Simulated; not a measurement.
RbBr

Input

```
crystal:
  lattice:
    - [2.7487237, 1.5869764, 4.5125047]
    - [-2.7487237, 1.5869764, 4.5125047]
    - [0.0, -3.1739527, 4.5125047]
  atoms:
    - { symbol: Rb, position: [0.999789, 0.999789, 0.999789] }
    - { symbol: Br, position: [0.248968, 0.248968, 0.248968] }
basis:
  ecutwfc: 420
kpoints:
  mp_grid: { grid: [6, 6, 6] }
hamiltonian:
  xc: pbe
scf:
  occupations: { method: gaussian, width: 0.02 }
output:
  forces: true
  stress: true
  eigenvalues: true
  write_density: true
  write_potential: true
  elf: true
  volumetric_format: npy
relax:
  adjacent_minimum: "off"
  f_tol: 0.01
  max_steps: 80
  cell: { stress_tol: 0.05 }
```

Launched as:

```sh
dft run input.yaml --threads 1 --pin off --max-ram 3072MiB --backend cpu --events-out ev --progress --plain --runs-dir out
```

Below, planes, directions and counts refer to the conventional cell (a = 5.50 Å, b = 5.50 Å, c = 13.54 Å, α = 90.00°, β = 90.00°, γ = 120.00°).

The fields are those of the relaxed geometry.

Space group R3m; a structure generated by program, which may or may not match a known phase.

These are results of DFT PBE, scalar-relativistic, plane waves, PAW, not measurements.

Core electrons are frozen (PAW), and the valence fields are smoothed inside the atomic spheres.

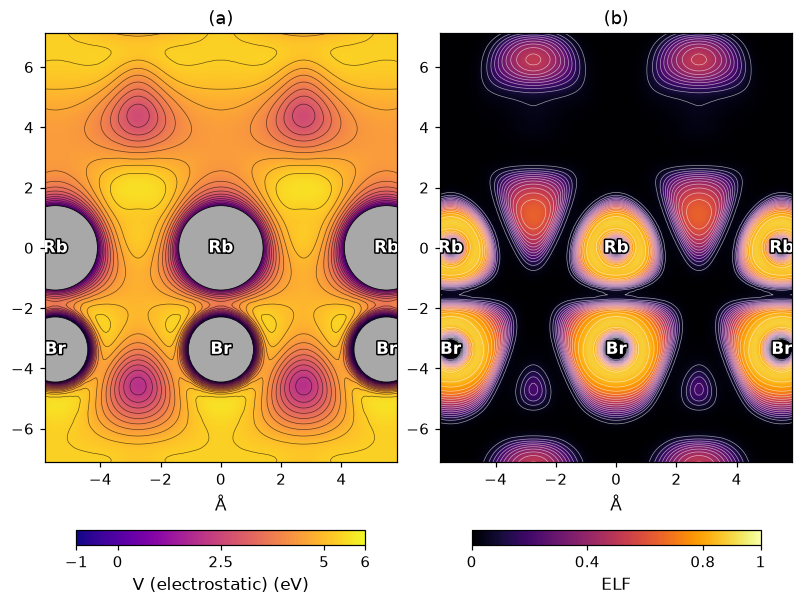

Figure 1. (a) electrostatic potential (local pseudopotential plus Hartree) felt by an electron; (b) ELF on the (010) plane of the conventional cell. Grey discs cover the atomic cores in the potential map.

Q: Read the bonding off the picture.

A:
- The plane passes through Rb and Br nuclei.
- Rb–Br (3.37 Å): the ELF is about 0.10 at the midpoint; an ionic contact with no shared pair.
- The features right at Rb lie inside the PAW spheres, where the map follows smoothed inner orbitals and isn't to be read closely.
- Outside the cores the potential energy rises away from the atoms and is highest about 1.9 Å from the nearest atoms; its zero is arbitrary.

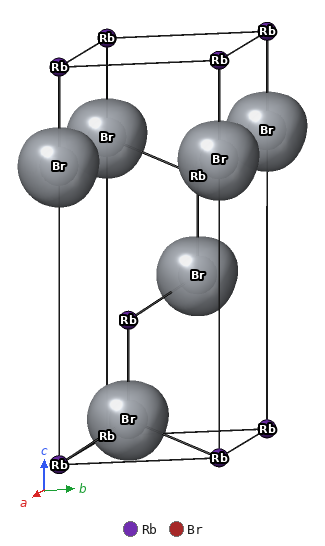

Figure 2. Isosurface of the ELF at 0.75 (grey), seen slightly off an axis. Only the valence region is drawn (cores and ρ < 0.01 e/Å³ removed). Sticks mark near contacts.

Q: Identify the bonds, lone pairs and shells in this picture.

A: The ELF exceeds this value in three regions wrapped around Br (the valence shell of each), counted in one cell of 6 atoms. Any copies at cell faces, edges or corners count once.

Q: Does the calculation give a band gap?

A: It is gapped, with a Kohn–Sham gap of 4.0 eV on the k-point mesh (the band edges may lie off the mesh, which would make the gap smaller).

The PBE cell relaxation behind this (2 atoms in its input) took 14 s on one thread of Arm Neoverse V1, with a peak memory of 0.39 GiB. The host was shared, so the time is rough. The program was a development build.
